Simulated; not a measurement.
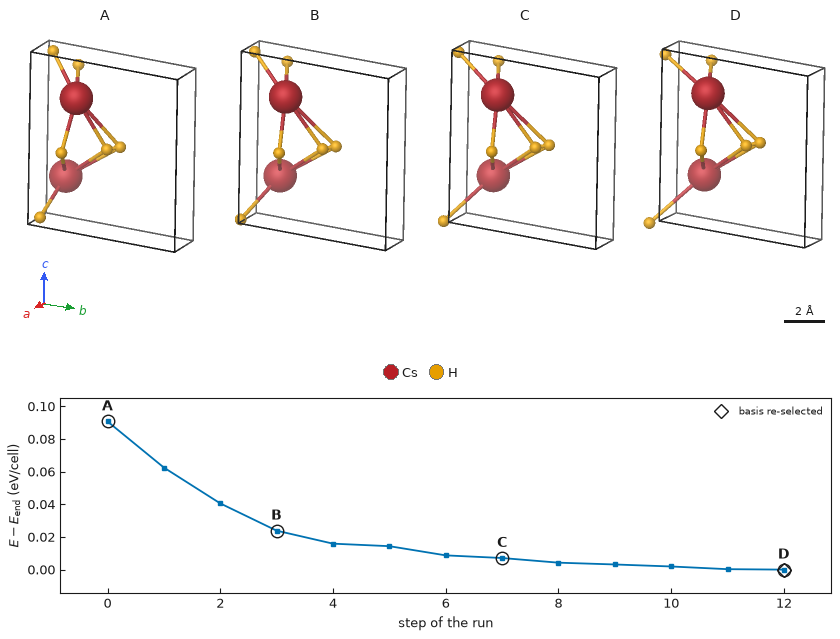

Frames of a relaxation of solid CsH$_{3}$ (a generated structure, set up in P1) (coarse preliminary run), marked on the history of the run. A ball-and-stick model of the cell of the calculation, seen slightly off an axis.

All numbers below come from an electronic-structure code, DFT PBE, scalar-relativistic, plane waves, PAW. (plane-wave cutoff 420 eV; k-point mesh 4 × 2 × 2; occupations gaussian; smearing width 0.1 eV; no spin polarisation; cell and atoms relaxed; force threshold 0.04 eV/Å; at most 70 steps)

Describe the path.

The energy falls by 90.8 meV per cell of the calculation in 11 accepted moves (12 points after the start). Largest force component: 0.15 eV/Å at the start, 0.03 eV/Å at the end. The pressure goes from −0.02 to −0.04 GPa. The SCF was repeated once at an unchanged geometry on a basis and grid sized afresh for the cell, which shifted the energy by 0.3 meV per cell of the calculation at most. The atom that moves furthest relative to the cell is an H atom (1.36 Å along [−1 −2 −1]). Largest moves by element: H 1.36 Å, Cs 0.54 Å. Cell: a 5.055 → 5.046 Å (−0.2 %), b 7.686 → 7.611 Å (−1.0 %), c 8.788 → 8.767 Å (−0.2 %), α 99.5° → 98.8°, β 95.2° → 91.3°, γ 91.3° → 90.4°. Volume −0.8 %. Near-neighbour distances that change, for instance: Cs–H 3.337 → 4.937 Å, Cs–H 3.180 → 3.833 Å, Cs–H 3.314 → 3.810 Å, Cs–H 2.943 → 3.427 Å. Among the angles between lasting bonds that change: H–Cs–H 103.4° → 114.7°, H–Cs–H 106.6° → 117.6°, Cs–H–Cs 108.1° → 118.8°. The space group stays P1 (No. 1). Energy changes below include the shifts from bases selected anew. From step 0 to 3: an H atom moves most (0.52 Å), volume −1.7 %, energy −66.9 meV per cell of the calculation. From step 3 to 7: an H atom moves most (0.42 Å), volume −0.1 %, energy −16.8 meV per cell of the calculation. From step 7 to 12: an H atom moves most (0.54 Å), volume +1.1 %, energy −7.1 meV per cell of the calculation.

| step | E − E(0), meV/atom | largest force component, eV/Å | pressure, GPa | volume, Å³/atom | note |
| --- | --- | --- | --- | --- | --- |
| 0 | 0.00 | 0.1534 | -0.02 | 41.900 |  |
| 1 | -3.53 | 0.1137 | -0.02 | 41.731 |  |
| 2 | -6.27 | 0.0893 | 0.01 | 41.452 |  |
| 3 | -8.36 | 0.0745 | 0.05 | 41.187 |  |
| 4 | -9.36 | 0.2783 | -0.02 | 41.067 |  |
| 5 | -9.55 | 0.2751 | 0.10 | 40.976 |  |
| 6 | -10.25 | 0.0143 | 0.04 | 41.037 |  |
| 7 | -10.46 | 0.0370 | 0.02 | 41.142 |  |
| 8 | -10.81 | 0.0847 | -0.04 | 41.466 |  |
| 9 | -10.95 | 0.0432 | -0.04 | 41.578 |  |
| 10 | -11.10 | 0.0204 | -0.05 | 41.634 |  |
| 11 | -11.31 | 0.0310 | -0.04 | 41.583 |  |
| 12 | -11.34 | 0.0305 | -0.04 | 41.583 | same geometry, new basis |

The PBE cell relaxation behind this (8 atoms in its input) took 68 s (wall time) on one thread of Arm Neoverse V2, with a peak memory of 0.43 GiB. The command was `dft run input.yaml --threads 1 --pin off --max-ram 2048MiB --backend cpu --events-out ev --progress --plain --runs-dir out`. The host was shared, and the program was a development build.
